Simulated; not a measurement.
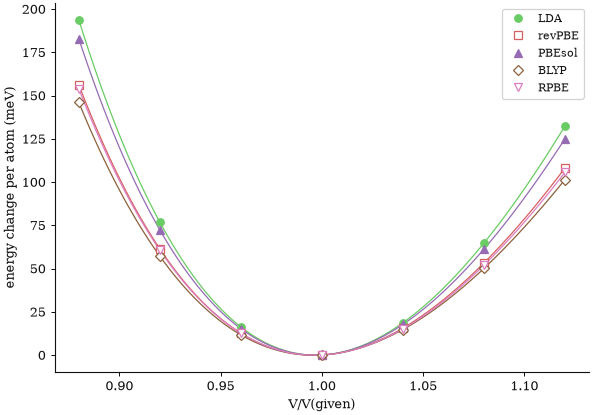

Computed with an electronic-structure code: plane-wave DFT, scalar-relativistic PAW made under PBE with cores redone for the functional, no dispersion; the given relaxed cell is scaled uniformly, energy at zero smearing counts from the unscaled cell, pressure at the given Fermi-Dirac smearing is positive in compression. All runs: no spin polarisation.

wave cutoff 420 eV; smearing width 0.1 eV; k mesh 14×14×14.

Energy change per atom against V/V(given), with one curve for each functional, for Rh (space group Pm-3m).

V(given) differs: LDA 15.27 Å³/atom, revPBE 16.60 Å³/atom, PBEsol 15.64 Å³/atom, BLYP 17.26 Å³/atom, RPBE 16.70 Å³/atom.

The fitted equilibrium volumes, smallest first, are LDA 15.23, PBEsol 15.59, revPBE 16.54, RPBE 16.64, BLYP 17.19 Å³/atom. The fitted bulk moduli, smallest first, are BLYP 155, RPBE 168, revPBE 173, PBEsol 213, LDA 231 GPa.

Cost: 35 timed runs behind this took 0.7 to 1.6 s of wall time each (median 0.96 s), on 2 threads of various Arm Neoverse and Intel Xeon processors (where recorded). Some hosts were shared, and the program was a development build.
